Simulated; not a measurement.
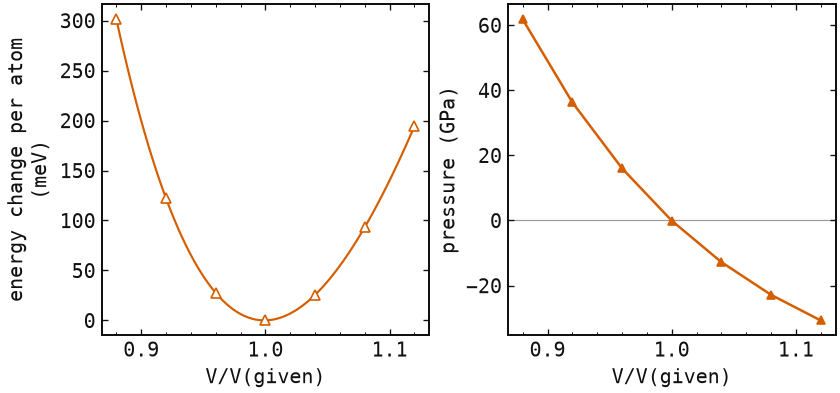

The figure shows the energy change per atom and pressure against V/V(given) for Os, space group P6/mmm (No. 191).

The given structure:
```cif
data_structure
_symmetry_space_group_name_H-M 'P 1'
_symmetry_Int_Tables_number 1
_cell_length_a 4.3382
_cell_length_b 4.3382
_cell_length_c 2.7318
_cell_angle_alpha 90.000
_cell_angle_beta 90.000
_cell_angle_gamma 120.000
_cell_volume 44.53
loop_
_atom_site_label
_atom_site_type_symbol
_atom_site_fract_x
_atom_site_fract_y
_atom_site_fract_z
_atom_site_occupancy
Os1 Os 0.00000 0.00000 0.00000 1
Os2 Os 0.33333 0.66667 0.50000 1
Os3 Os 0.66667 0.33333 0.50000 1
```

Computed with an electronic-structure code: plane-wave DFT, scalar-relativistic PAW made under PBE with cores redone for the functional, no dispersion; the given relaxed cell is scaled uniformly, energy at zero smearing counts from the unscaled cell, pressure at the given Fermi-Dirac smearing is positive in compression. Level: RPBE, no spin polarisation.

- wave cutoff: 420 eV
- smearing width: 0.1 eV
- k mesh: 10×10×13

V(given) is 14.84 Å³/atom.

Q: How stiff is the solid, and where is its volume at rest?

A: A third-order Birch–Murnaghan fit gives V0 = 14.83 Å³/atom, B0 = 358 GPa and B′ = 4.8.

Q: How does the pressure vary with V/V(given)?

A: It falls from 61.78 GPa at V/V(given) 0.88 to −30.71 GPa at 1.12, and changes sign near 1.00.

Cost: 7 timed runs behind this (RPBE equation of state; inputs of 3 atoms) took 2.8 to 3.9 s of wall time each (median 3.1 s), on 2 threads of Arm Neoverse V1. The hosts were shared, so the times are rough. The program was a development build.
